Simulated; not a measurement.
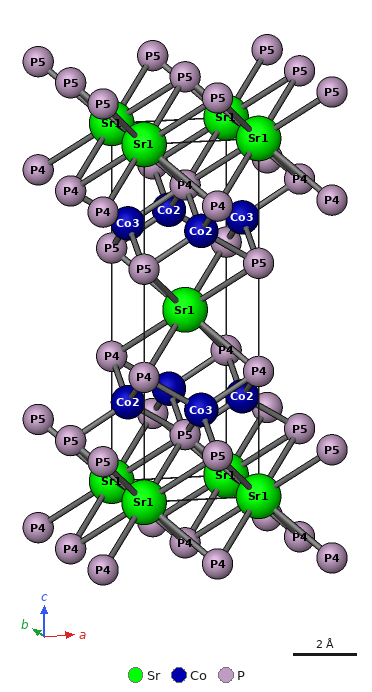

The starting point is a crystal of SrCo₂P₂ (built on the ThCr2Si2 type). Style: ball-and-stick. Shown: the conventional cell (2 times the calculation's cell), slightly off an axis. Lengths and directions refer to the drawn axes.

Method: DFT PBE, scalar-relativistic, plane waves, PAW. (plane-wave cutoff 420 eV; k-point mesh 10 × 10 × 10; occupations gaussian; smearing width 0.05 eV; collinear spin)

Now this is done to it. The cell is strained by +0.5 % along [3 0 1], −0.5 % along [3 0 −1], none along the third axis (volume 0.0 %), the atoms keeping their fractional coordinates. No relaxation follows.

> Predict the response.

Near-neighbour distances before and after: P–Sr 3.200 → 3.189 to 3.210 Å, Co–P 2.213 → 2.203 to 2.223 Å. The space group (tolerance 0.01 Å) goes from I4/mmm (No. 139) to C2/m (No. 12). The energy changes by less than 1 meV per atom. The pressure goes from 0.0 to 0.0 GPa. The principal stresses (compression positive) are 0.8 GPa along [3 0 −1], −0.8 GPa along [3 0 1], none along the third axis. The largest forces, 0.1 eV/Å, act on P4 and P5; on P4 it points along −a. The absolute magnetisation stays at 0.89 μB per cell. It is metallic before and after.

Wall-clock times with 5 atoms in the input: PBE single point, 11 s; PBE cell relaxation, 45 s. They ran on 4 threads of AMD EPYC 9R45 (Zen 5). Launch command: `dft run input.yaml --threads 4 --pin off --max-ram 7168MiB --backend cpu --events-out ev --progress --plain --runs-dir out`. Each time covers all that its run computed. The hosts were shared, so the times are rough. The program was a development build.
